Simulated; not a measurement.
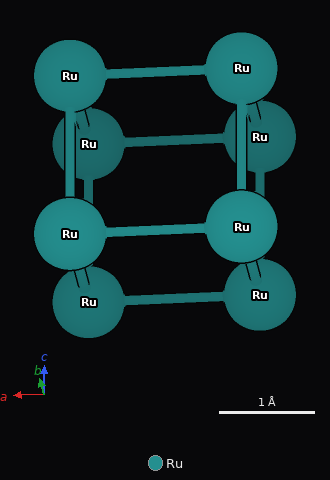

**Figure 1.** The structure (ball-and-stick view of the cell of the calculation, seen at an oblique angle). An atom can appear more than once, as a periodic image. Near neighbours in the periodic cell (some may lie outside the picture): Ru has 6 Ru at 1.82 Å.

**Run report: Ru, band-structure calculation**

The run: band-structure calculation of Ru (1 atom in the cell). Method and program: DFT, LDA, PAW with the program's default frozen-core files, scalar-relativistic, no spin polarisation.

Its volume is 0.40 times that of the source entry. It belongs to a series of runs on one base structure; here: volume scaled by 0.4, PAW files.

The program's output:
```
Engine: dft, aarch64-unknown-linux-gnu
Pseudopotentials: kind: paw
Pseudopotential: Ru, paw, valence charge 16, recommended cutoff 420 eV (normal), Ru.paw
Functional definition: SPW92
  exchange = slater_x
  correlation = pw_c
Crystal: 1 atoms, lattice volume = 5.986 Å³
Basis set: ecut = 420 eV, 123 PW (Γ)
Bands: 12, of which v1, the nominal top of the filled ones, is band 8 counted from 1 (7 counted from 0)
Symmetry: 48 space group operations
Space group: Pm-3m (ITA 221), of the structure as read, at distance tolerance 1.8e-5 Å
k-points: 165 of 4913
Non-local potential: Ru, projectors of the file, l = 0: 3, l = 1: 2, l = 2: 2, l = 3: 1
PAW form: soft (Blöchl's): semilocal exchange-correlation on the pseudo side does not see the compensation charge
PAW frozen core: Ru, regenerated for the run's functional, and the local potential with it (the file was generated under x = pbe(κ = 0.804, μ = 0.2195149727645171), c = pbe(β = 0.06672455060314922))
PAW one-centre angular grid: Ru, 590 points (default); XC on 64 Gauss nodes
Initial density: superposition of atomic densities (neutral atoms: chi_scale 0, normalization atom), corrected by the library's trained network
Initial wavefunctions: pseudopotential atomic-orbital guess
Functional: x = slater, c = lda
SCF iter   1: F=—  HF=-5737.897612 eV  |F-HF|=—  |Δ(HF+E_count)|=         —  Δρ=4.59e-1  dr2=8.04e0  ethr=1.77e-3  ⟨swp⟩=6.2  Hψ=13258  notcnv=0
preconditioner: auto → none  [metal: Δε(μ)=0.035 eV  Ē_g=40.922 eV  σ=0.100 eV  W_gap=0.09  n_scr=0 (ndim 8)  ℏωp=56.8 eV  f_vac=0.000  D(μ)=0.43/eV (n_scr^D=6)]
SCF iter   2: F=—  HF=-5734.475991 eV  |F-HF|=—  |Δ(HF+E_count)|=    3.42e0  Δρ=1.28e-1  dr2=3.63e-1  ethr=1.77e-3  ⟨swp⟩=3.8  Hψ=6119  notcnv=0  defer=18
SCF iter   3: F=—  HF=-5734.334713 eV  |F-HF|=—  |Δ(HF+E_count)|=   1.41e-1  Δρ=3.58e-2  dr2=1.84e-2  ethr=1.77e-3  ⟨swp⟩=2.4  Hψ=3857  notcnv=0  defer=18
SCF iter   4: F=—  HF=-5734.328896 eV  |F-HF|=—  |Δ(HF+E_count)|=   5.82e-3  Δρ=2.38e-3  dr2=9.24e-5  ethr=1.15e-4  ⟨swp⟩=2.1  Hψ=3811  notcnv=0  defer=18
SCF iter   5: F=—  HF=-5734.328954 eV  |F-HF|=—  |Δ(HF+E_count)|=   5.80e-5  Δρ=2.32e-4  dr2=1.66e-6  ethr=5.78e-7  ⟨swp⟩=2.1  Hψ=3261  notcnv=0  defer=18
SCF iter   6: F=-5734.328953 eV  HF=-5734.328953 eV  |F-HF|=4.66e-9  |Δ(HF+E_count)|=   5.90e-7  Δρ=2.71e-5  dr2=6.34e-9  ethr=6.25e-10  ⟨swp⟩=12.9  Hψ=16606  notcnv=0
SCF 1 converged in 6 iterations: F = -5734.328953 eV  dr2 = 6.34e-9
  greatest PAW one-centre occupation: 1.048 electrons in one spin orbital (limit 2), on the Ru atom at site 0 (counted from 0), in its partial waves of l = 1
```

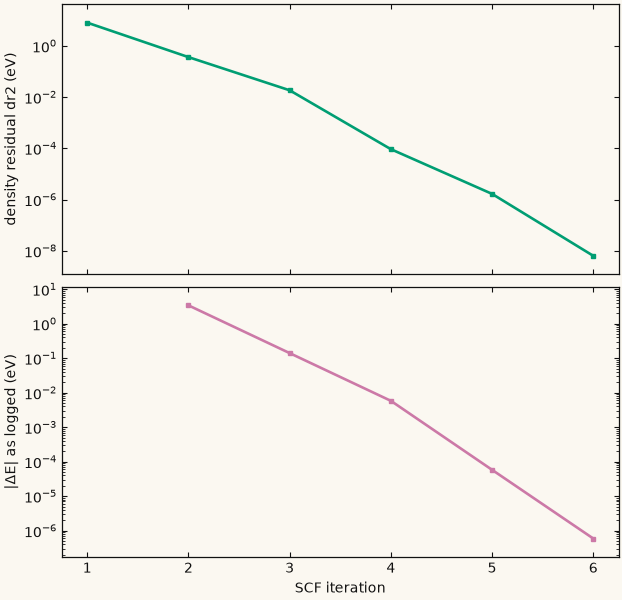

**Figure 2.** Convergence of the self-consistent field: density residual dr2 and size of the energy change against the SCF iteration. The residual falls at every step.

```
NSCF: frozen V_eff on 57 k-points
SCF converged after 6 iterations
Free energy (F): -5734.328953 eV
Harris-Foulkes:  -5734.328953 eV  (|F-HF|=4.66e-9)
Internal energy: -5734.314509 eV  (E = F + TS)
E sigma→0 (E₀):  -5734.321731 eV
Entropy (-TS):   -0.014445 eV (-14.445 meV/atom)
Fermi energy:    59.237737 eV
--- Per-component energies (eV) ---
  E_band       = 423.805831
  E_kinetic    = 598.446263
  E_local      = -500.704747  (includes V_loc(G=0)·N_el)
  E_nonlocal   = 392.529937
  E_hartree    = 223.196126
  E_xc         = -207.203589
  E_vxc        = -262.168750  (∫ρ·V_xc dr)
  E_paw        = -3360.987793  (= ΣΔE_a)
  E_vpaw       = -250.688532  (= ΣTr[D̂ρ^β])
  E_aug_tail   = -0.000312  (compensation charges beyond the density's cutoff)
  E_ewald      = -2880.162078
  E_core_change = 0.571685  (= ΣΔE_core)
  E_smearing   = -0.014445  (= −TS)
  E_closure    = 0.000000  (closes the sum)
  Σ components = -5734.328953   (vs F -5734.328953, Δ=0.00e0)
--- Forces (eV/Å), atoms counted from 1 ---
  atom   1  Ru     0.00000000     0.00000000     0.00000000
  max |Σ_I F_I| component: 6.57e-32 eV/Å
--- Stress (GPa, compression-positive) ---
     1853.083268       0.000000       0.000000
       -0.000000    1853.083268       0.000000
        0.000000       0.000000    1853.083268
  P = ⅓ Tr σ = 1853.0833 GPa (18530.833 kbar)
--- Band table (eV; the first three rows and the last of 165) ---
  k-point 0: bands = ["-22.9963", "15.5518", "15.5518", "15.5518", "40.5303", "40.5303", "47.5624", "65.4082", "65.4082", "65.4082", "83.4781", "83.4781"]
  k-point 1: bands = ["-22.9119", "14.9607", "15.5995", "15.5995", "40.6080", "41.1529", "47.8833", "64.7428", "64.7428", "65.4529", "82.5054", "84.0928"]
  k-point 2: bands = ["-22.6649", "13.4021", "15.7379", "15.7379", "40.8347", "42.6922", "48.9364", "63.0700", "63.0700", "65.5826", "80.2256", "84.6928"]
  k-point 164: bands = ["-13.9133", "7.5304", "7.5304", "7.5517", "40.5324", "40.6444", "40.6444", "59.2526", "73.7360", "73.7360", "92.2247", "93.2491"]
--- Löwdin populations: 1 site ---
  site symbol       q [e]
     0     Ru     15.8825
  spilling = 0.007345 (of n_electrons = 16.000000)
```

File dos.tsv:
```
# E-E_F[eV]	g_bin_mean(E)[states/eV]	N(E)
# format = dft-dos/2
# fermi_ev = 59.237737
# fermi_mp_grid = 17 17 17
# fermi_mp_shift = 0 0 0
# tetrahedron_fermi_ev = 59.414662
# g_bin_mean(E): the states in a bin one row spacing wide, centred on E, divided by that spacing. States that the method places at a single energy (under output.dos.method: tetrahedron, those of a tetrahedron whose four corners have one energy) are counted whole in the row whose bin holds that energy (on the edge of two bins, in the lower row). The sum of g_bin_mean over a run of rows, times the row spacing, is the number of states from half a spacing under the first of them to half a spacing over the last (a plain sum, not the trapezoid rule).
-14.000000	4.318376e-1	9.953143e0
-13.800000	4.571903e-1	1.004150e1
-13.600000	4.374430e-1	1.013407e1
-13.400000	3.812602e-1	1.021473e1
-13.200000	3.475438e-1	1.028731e1
-13.000000	3.425362e-1	1.035565e1
-12.800000	3.645157e-1	1.042547e1
-12.600000	3.873312e-1	1.050129e1
-12.400000	3.986130e-1	1.057975e1
-12.200000	4.100368e-1	1.066090e1
-12.000000	4.093779e-1	1.074290e1
-11.800000	4.156961e-1	1.082523e1
-11.600000	4.266499e-1	1.090931e1
-11.400000	4.608275e-1	1.099727e1
-11.200000	5.275685e-1	1.109496e1
-11.000000	6.298788e-1	1.121100e1
-10.800000	6.408720e-1	1.134111e1
-10.600000	6.237130e-1	1.146662e1
-10.400000	6.239120e-1	1.159135e1
-10.200000	6.238257e-1	1.171592e1
-10.000000	6.003106e-1	1.184044e1
-9.800000	4.754727e-1	1.194806e1
-9.600000	4.229112e-1	1.203616e1
-9.400000	3.931945e-1	1.211863e1
-9.200000	3.527585e-1	1.219322e1
-9.000000	3.165411e-1	1.225948e1
-8.800000	3.272398e-1	1.232253e1
-8.600000	3.402842e-1	1.239039e1
-8.400000	4.554153e-1	1.246466e1
-8.200000	4.235347e-1	1.255951e1
-8.000000	3.975845e-1	1.263986e1
-7.800000	4.125537e-1	1.272028e1
-7.600000	4.340618e-1	1.280483e1
-7.400000	4.812781e-1	1.289437e1
-7.200000	6.205775e-1	1.300115e1
-7.000000	7.031163e-1	1.314179e1
-6.800000	5.288488e-1	1.326962e1
-6.600000	3.581562e-1	1.335349e1
-6.400000	3.217462e-1	1.341930e1
-6.200000	3.288375e-1	1.348413e1
-6.000000	3.538339e-1	1.355217e1
-5.800000	4.010409e-1	1.362626e1
-5.600000	4.621182e-1	1.371285e1
-5.400000	4.983596e-1	1.380948e1
-5.200000	5.458264e-1	1.391389e1
-5.000000	5.843012e-1	1.402716e1
-4.800000	6.019527e-1	1.414624e1
-4.600000	6.182385e-1	1.426878e1
-4.400000	5.959354e-1	1.439081e1
-4.200000	5.639161e-1	1.450703e1
-4.000000	5.248761e-1	1.461591e1
-3.800000	4.906191e-1	1.471729e1
-3.600000	4.514700e-1	1.481130e1
-3.400000	4.279573e-1	1.489923e1
-3.200000	4.003079e-1	1.498228e1
-3.000000	3.692891e-1	1.505901e1
-2.800000	3.505736e-1	1.513093e1
-2.600000	3.322222e-1	1.519911e1
-2.400000	3.191267e-1	1.526410e1
-2.200000	3.110470e-1	1.532702e1
-2.000000	3.047193e-1	1.538858e1
-1.800000	3.023042e-1	1.544923e1
-1.600000	2.957366e-1	1.550911e1
-1.400000	2.873350e-1	1.556740e1
-1.200000	2.836765e-1	1.562502e1
-1.000000	2.670869e-1	1.567962e1
-0.800000	2.559430e-1	1.573199e1
-0.600000	2.510143e-1	1.578238e1
-0.400000	2.575950e-1	1.583306e1
-0.200000	2.726478e-1	1.588583e1
0.000000	3.020545e-1	1.594237e1
0.200000	3.515876e-1	1.600807e1
0.400000	3.904744e-1	1.608250e1
0.600000	4.172439e-1	1.616378e1
0.800000	4.247594e-1	1.624817e1
1.000000	4.276781e-1	1.633357e1
1.200000	4.303564e-1	1.641936e1
1.400000	4.175614e-1	1.650482e1
1.600000	3.922026e-1	1.658552e1
1.800000	3.863245e-1	1.666291e1
2.000000	4.026128e-1	1.674134e1
2.200000	4.183047e-1	1.682371e1
2.400000	4.227081e-1	1.690796e1
2.600000	4.243628e-1	1.699289e1
2.800000	4.159402e-1	1.707696e1
3.000000	4.107690e-1	1.715957e1
3.200000	4.088525e-1	1.724150e1
3.400000	3.886034e-1	1.732177e1
3.600000	3.610140e-1	1.739731e1
3.800000	3.198344e-1	1.746418e1
4.000000	3.143233e-1	1.752777e1
4.200000	3.107091e-1	1.759028e1
4.400000	3.096349e-1	1.765215e1
4.600000	3.205323e-1	1.771473e1
4.800000	3.377853e-1	1.778067e1
5.000000	3.544230e-1	1.784985e1
5.200000	3.657912e-1	1.792206e1
5.400000	3.727703e-1	1.799610e1
5.600000	3.418182e-1	1.806799e1
5.800000	3.306759e-1	1.813506e1
6.000000	3.202645e-1	1.820023e1
6.200000	3.115158e-1	1.826334e1
6.400000	3.061899e-1	1.832494e1
6.600000	3.062784e-1	1.838613e1
6.800000	3.041432e-1	1.844730e1
7.000000	2.957066e-1	1.850748e1
7.200000	2.802185e-1	1.856514e1
7.400000	2.673465e-1	1.861978e1
7.600000	2.555708e-1	1.867212e1
7.800000	2.318977e-1	1.872174e1
8.000000	2.081624e-1	1.876470e1
```

File populations.tsv:
```
# site	symbol	l	j	q
# orbitals = lowdin
# n_electrons = 16.000000
# spilling = 0.007345
0	Ru	0_4S	-	1.823275
0	Ru	0_5S	-	0.507373
0	Ru	1_4P	-	5.898040
0	Ru	2_4D	-	7.653785
```

File rho_z.tsv:
```
# z_ang	rho[e/angstrom^3]
# format = dft-planar-average/11
# lattice	1.815723497	0.000000000	0.000000000
# lattice	0.000000000	1.815723497	0.000000000
# lattice	0.000000000	0.000000000	1.815723497
# sites	1
# site	44	0.000000000	0.000000000	0.000000000
0.000000	4.391839e0
0.121048	4.244090e0
0.242096	3.818200e0
0.363145	3.178804e0
0.484193	2.449906e0
0.605241	1.784822e0
0.726289	1.306596e0
0.847338	1.067866e0
0.968386	1.067866e0
1.089434	1.306596e0
1.210482	1.784822e0
1.331531	2.449906e0
1.452579	3.178804e0
1.573627	3.818200e0
1.694675	4.244090e0
```

File v_z.tsv:
```
# z_ang	v_es[eV]	v_tot[eV]
# format = dft-planar-average/11
# xc	lda
# density_cutoff_ev	1680
# datasets	Ru=:simpson_from_first_knot:soft:shift=-1722341
# lattice	1.815723497	0.000000000	0.000000000
# lattice	0.000000000	1.815723497	0.000000000
# lattice	0.000000000	0.000000000	1.815723497
# sites	1
# site	44	0.000000000	0.000000000	0.000000000
0.000000	2.823704e-1	-2.172007e1
0.121048	1.884064e0	-1.993749e1
0.242096	6.424491e0	-1.483905e1
0.363145	1.322365e1	-7.104858e0
0.484193	2.127101e1	2.169461e0
0.605241	2.934245e1	1.156854e1
0.726289	3.601694e1	1.940201e1
0.847338	3.992563e1	2.400275e1
0.968386	3.992563e1	2.400275e1
1.089434	3.601694e1	1.940201e1
1.210482	2.934245e1	1.156854e1
1.331531	2.127101e1	2.169461e0
1.452579	1.322365e1	-7.104858e0
1.573627	6.424491e0	-1.483905e1
1.694675	1.884064e0	-1.993749e1
```

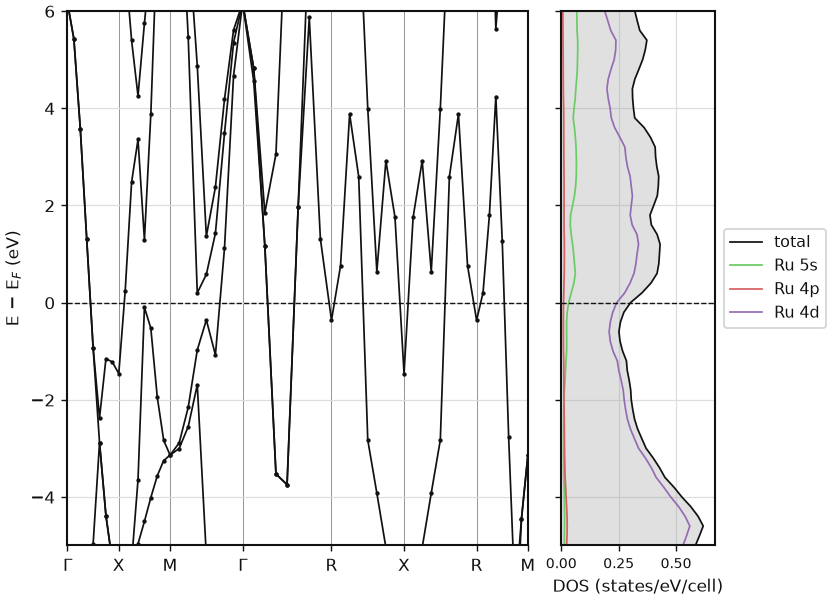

**Figure 3.** Band structure along Γ–X–M–Γ–R–X–R–M and density of states (projected on Löwdin-orthogonalised atomic shells), with energies from the Fermi level. Bands cross the Fermi level: a metal at this level of theory.

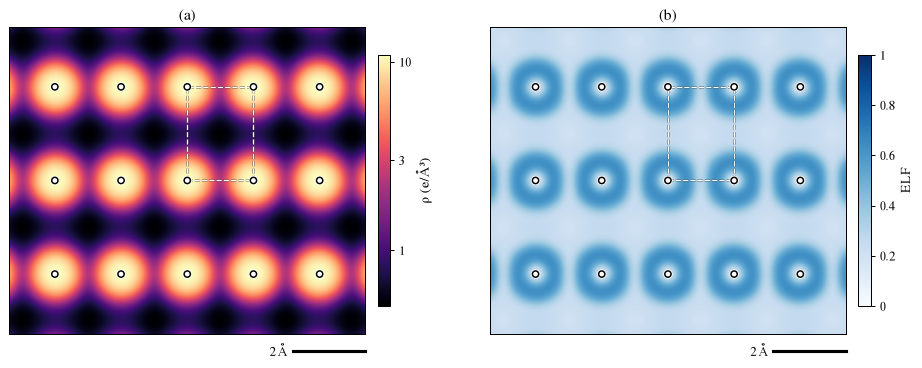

**Figure 4.** (a) valence pseudo-density; (b) ELF on the (011) plane of the conventional cell. Circles mark the nuclei in the plane (Ru). Ru–Ru (1.82 Å): the density is about 2.3 e/Å³ at the midpoint; the ELF is about 0.30 at the midpoint (no shared electron pair). Away from the nuclei the density in this plane falls to 0.5 e/Å³ at its lowest. The strong features right at Ru lie inside the PAW spheres (semicore, d or f shells) and say nothing about bonding. The fields are those of the smooth PAW valence density.

The run was set up as follows.

Input file:
```yaml
crystal:
  lattice:
    - [1.8157234973, 0.0, 0.0]
    - [0.0, 1.8157234973, 0.0]
    - [0.0, 0.0, 1.8157234973]
  atoms:
    - { symbol: Ru, position: [0.0, 0.0, 0.0] }
kpoints:
  mp_grid: { grid: [17, 17, 17] }
  band_path:
    path:
      - [0.0, 0.0, 0.0]
      - [0.0, 0.5, 0.0]
      - [0.5, 0.5, 0.0]
      - [0.0, 0.0, 0.0]
      - [0.5, 0.5, 0.5]
      - [0.0, 0.5, 0.0]
      - [0.5, 0.5, 0.5]
      - [0.5, 0.5, 0.0]
    npoints: 8
scf:
  occupations: { method: fermi_dirac, width: 0.1 }
hamiltonian:
  xc: lda
  pseudopotentials: { kind: paw }
output:
  forces: true
  stress: true
  eigenvalues: true
  populations: true
  dos: { projected: true, de: 0.2, e_range: [-14, 8] }
  write_density: true
  write_potential: true
  elf: true
  volumetric_format: npy
```

Launched with:
```bash
dft run input.yaml --threads 1 --pin off --max-ram 2048MiB --backend cpu --events-out ev --progress --plain --runs-dir out
```

Summary:

| quantity | value |
| --- | --- |
| outcome | converged |
| space group (tolerance 0.01 Å) | Pm-3m (221) |
| electrons treated | 16 |
| free energy | −5734.3290 eV |
| Fermi energy | 59.238 eV |
| pressure | 1853.08 GPa |
| electronic character | metal |
| largest force (length of the vector) | under 0.001 eV/Å |
| hardware | 1 thread of Arm Neoverse V1, 24 GiB of memory available, shared host |
| wall time | 2.5 s |
| peak memory | 0.26 GiB |

The cell is under a pressure of 1853 GPa at this level, so it is not at its volume of zero pressure.
